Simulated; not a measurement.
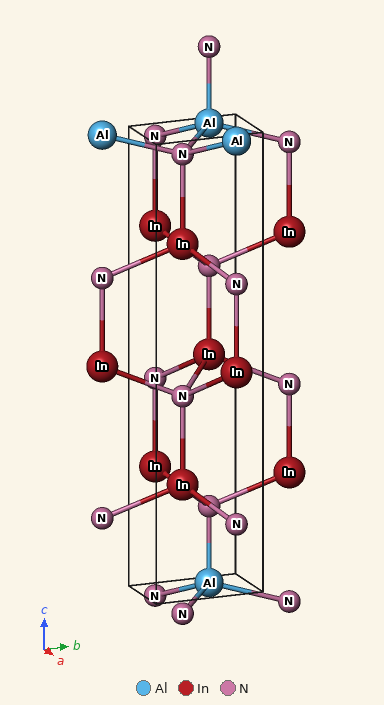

The crystal in a ball-and-stick representation, seen slightly off an axis. Atoms at the boundary of the conventional unit cell (the box) are drawn once for each face, edge or corner they touch. Bonds that leave the box are completed with the atoms at their other ends.

AlIn₃N₄, space group P3m1 (No. 156), a = 3.430 Å, b = 3.430 Å, c = 11.209 Å, α = 90.00°, β = 90.00°, γ = 120.00°. Provenance: a structure type filled with these elements by a generator (whether the compound takes this form wasn't checked). Earlier steps of the study may have refined or changed the cell and positions. A calculation with the program used it as input.

This one geometry was computed with an electronic-structure code (DFT, plane waves, PAW) at five levels of theory: PBE, PBE0, HSE06, PBE with spin-orbit coupling and r2SCAN. It was relaxed beforehand with r2SCAN.

Question: Which level gives the highest pressure at this volume, and what does that say about its equilibrium volume?

Answer: Highest: PBE (4.0 GPa) and PBE with spin-orbit coupling (3.9 GPa), which points to the largest equilibrium volume. Lowest, with the smallest volume: PBE0 (-1.4 GPa) and HSE06 (-1.2 GPa). Levels within 0.5 GPa of each other can't be told apart.

Question: How does the band gap change with the level of theory?

Answer: PBE: a gap of 0.28 eV, direct; PBE with spin-orbit coupling: a gap of 0.28 eV, direct; r2SCAN: a gap of 0.59 eV, direct; HSE06: a gap of 1.26 eV, direct; PBE0: a gap of 1.90 eV, direct.

Question: Collect the results in a table.

Answer:
| level | cutoff (eV) | k-mesh of the run's cell | gap (eV) | pressure (GPa) |
| --- | --- | --- | --- | --- |
| PBE | 420 | 12×12×2 | 0.28 | 4.0 |
| PBE0 | 420 | 6×6×2 | 1.90 | -1.4 |
| HSE06 | 420 | 6×6×2 | 1.26 | -1.2 |
| PBE with spin-orbit coupling | 420 | 12×12×2 | 0.28 | 3.9 |
| r2SCAN | 500 | 12×12×2 | 0.59 | 0.0 |

Gaps are taken on the k-mesh or band path of each run.

Timing: 5 timed runs behind this (inputs of 8 atoms) took 12 s to 1.7 min of wall time each (median 33 s), on 2 threads of AMD EPYC 7R13 (Zen 3), plus one NVIDIA H100 GPU for 3 of the runs. For example: PBE band structure, 12 s on 2 threads; r2SCAN single point, 17 s on 2 threads; PBE0 single point, 48 s on one NVIDIA H100 GPU, with 2 threads; HSE06 single point, 1.7 min on one NVIDIA H100 GPU, with 2 threads. This isn't a like-for-like benchmark. The hosts were shared with other jobs. The program was a development build.
